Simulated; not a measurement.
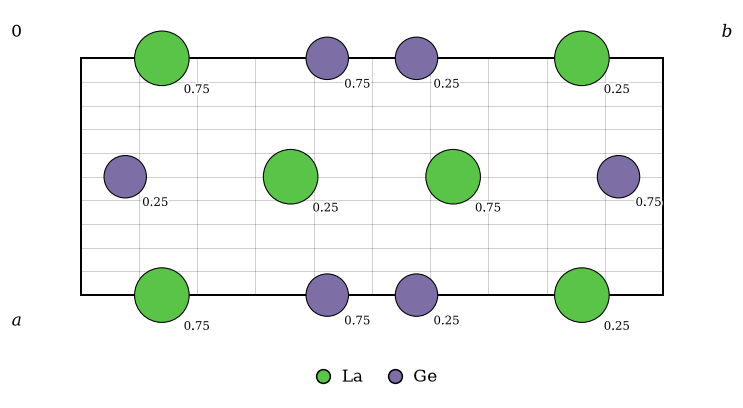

Plan of a unit cell projected along c (a down the page, b across); the numbers are heights as fractions of c, and atoms on the cell's edges are repeated. The grid marks tenths of a and b. Source: the geometry relaxed at fixed volume with the program, DFT PBEsol, scalar-relativistic, plane waves, PAW; the starting structure was generated, so it need not be a known form of this composition. All values are computed from the atomic coordinates in the standard setting (tolerance 0.002 Å).

a = 4.531 Å, b = 11.146 Å, c = 4.032 Å, α = 90.00°, β = 90.00°, γ = 90.00°.

> What does the cell contain?

4 La, 4 Ge: LaGe, Z = 4.

> Which space group?

No. 63, Cmcm, C-centred orthorhombic.

> Give the independent sites, coordinates to two places.

| atom | site | symmetry | x | y | z |
| --- | --- | --- | --- | --- | --- |
| La | 4c | m2m | 0.00 | 0.14 | 0.75 |
| Ge | 4c | m2m | 0.00 | 0.42 | 0.75 |

The PBEsol fixed-volume relaxation behind this (4 atoms in its input) took 45 s (wall time) on 4 threads (processor not recorded). The program was a development build.
